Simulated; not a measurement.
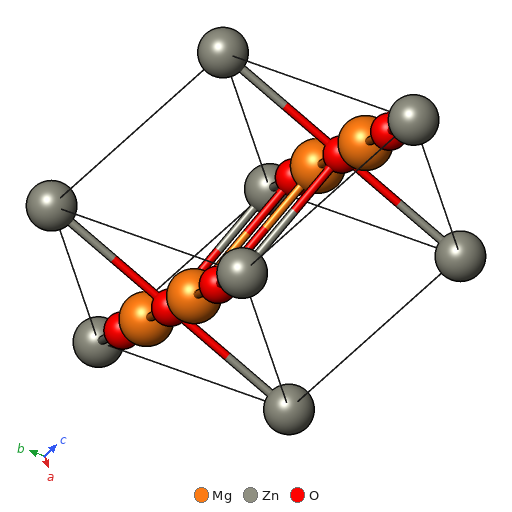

System: Mg₂ZnO₃, space group I4/mmm (No. 139) (cell built by us, not taken from a database). The picture shows the cell.

Structure:
```yaml
crystal:
  lattice:
    - [-1.51513, 1.51513, 6.41085]
    - [1.51513, -1.51513, 6.41085]
    - [1.51513, 1.51513, -6.41085]
  atoms:
    - { symbol: Mg, position: [0.66560, 0.66560, 0.00000] }
    - { symbol: Mg, position: [0.33440, 0.33440, 0.00000] }
    - { symbol: Zn, position: [0.00000, 0.00000, 0.00000] }
    - { symbol: O, position: [0.16832, 0.16832, 0.00000] }
    - { symbol: O, position: [0.83168, 0.83168, 0.00000] }
    - { symbol: O, position: [0.50000, 0.50000, 0.00000] }
```

Computed with an electronic-structure code: elastic stress-strain coefficients at zero temperature from small strains of the given cell, Voigt order xx yy zz yz xz xy, Cartesian axes of the cell vectors; plane waves with PAW datasets, Γ-centred k mesh. Level: PBE, no spin polarisation.

- wave cutoff: 420 eV
- k mesh: 12×12×12
- occupations: fixed
- ions: relaxed
- strain amplitude: 0.002

Describe the result: the Young's modulus as a surface whose radius and colour give its value in each direction.

Over all directions E runs from 180 to 283 GPa, a ratio of 1.57. E is 249 GPa along x, 249 GPa along y and 185 GPa along z, and 237 GPa along the body diagonal x + y + z. The Hill averages are K = 154 GPa and G = 96 GPa, Poisson's ratio 0.24; K/G = 1.61.

Stiffness matrix C (GPa), Voigt order:
```json
{"": "xx", "xx": "296.3", "yy": "56.5", "zz": "108.0", "yz": "0.0", "xz": "0.0", "xy": "0.0"}
{"": "yy", "xx": "56.5", "yy": "296.3", "zz": "108.0", "yz": "0.0", "xz": "0.0", "xy": "0.0"}
{"": "zz", "xx": "108.0", "yy": "108.0", "zz": "251.3", "yz": "0.0", "xz": "0.0", "xy": "0.0"}
{"": "yz", "xx": "0.0", "yy": "0.0", "zz": "0.0", "yz": "118.1", "xz": "0.0", "xy": "0.0"}
{"": "xz", "xx": "0.0", "yy": "0.0", "zz": "0.0", "yz": "0.0", "xz": "118.1", "xy": "0.0"}
{"": "xy", "xx": "0.0", "yy": "0.0", "zz": "0.0", "yz": "0.0", "xz": "0.0", "xy": "68.8"}
```

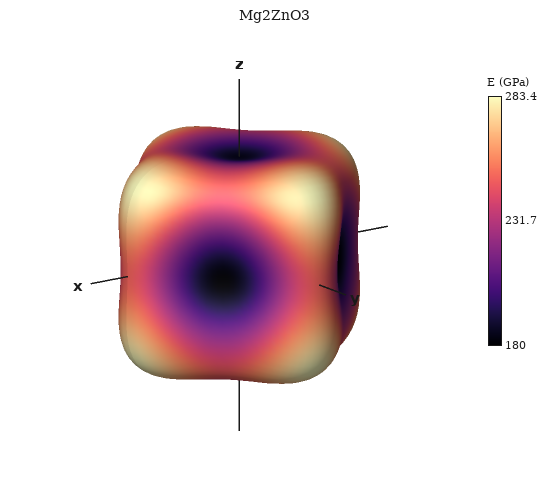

Time and hardware: the PBE elastic-constant run behind this (6 atoms in its input) took 8.3 min of wall time on one thread of Intel Xeon 6975P-C (Granite Rapids), with a peak memory of 1 GiB. The command was `dft run input.yaml --threads 1 --pin off --max-ram 2560MiB --backend cpu --events-out ev --progress --plain --runs-dir out`. The host was shared, and the program was a development build.
